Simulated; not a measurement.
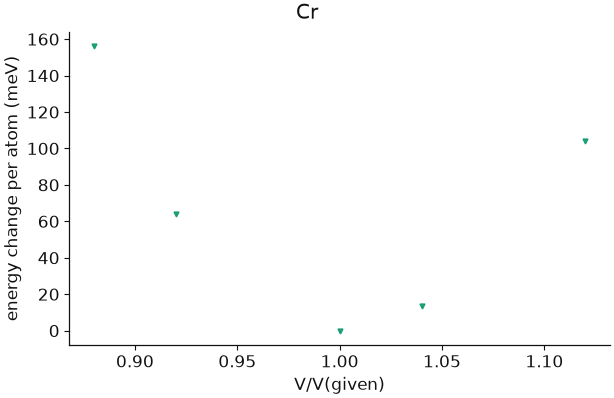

The plot gives the computed energy change per atom against V/V(given) for Cr, space group P6_3/mmc (No. 194).

Cell as given: a = 2.486 Å, b = 2.486 Å, c = 4.454 Å, α = 90.00°, β = 90.00°, γ = 120.00°; 2 atoms.

Calculation: plane-wave DFT, scalar-relativistic PAW made under PBE with cores redone for the functional, no dispersion; the given relaxed cell is scaled uniformly, energy at zero smearing counts from the unscaled cell, pressure at the given Fermi-Dirac smearing is positive in compression. Level: PBE, spin-polarised. The state reached is without moments.

```
       setting    value
   wave cutoff   420 eV
smearing width  0.05 eV
        k mesh  16×16×8
```

V(given) is 11.92 Å³/atom.

The points at V/V(given) 0.96 and 1.08 are left out of the plot. What values does the calculation give there?

```
V/V(given)  energy change per atom (meV)
      0.96                            15
      1.08                            49
```

Keep in mind: search for a lower magnetic state is off.

Timing: 7 timed runs behind this (PBE equation of state; inputs of 2 atoms) took 23 to 32 s of wall time each (median 27 s), on one thread of Intel Xeon Platinum 8259CL (Skylake/Cascade Lake). The hosts were shared with other jobs. The program was a development build.
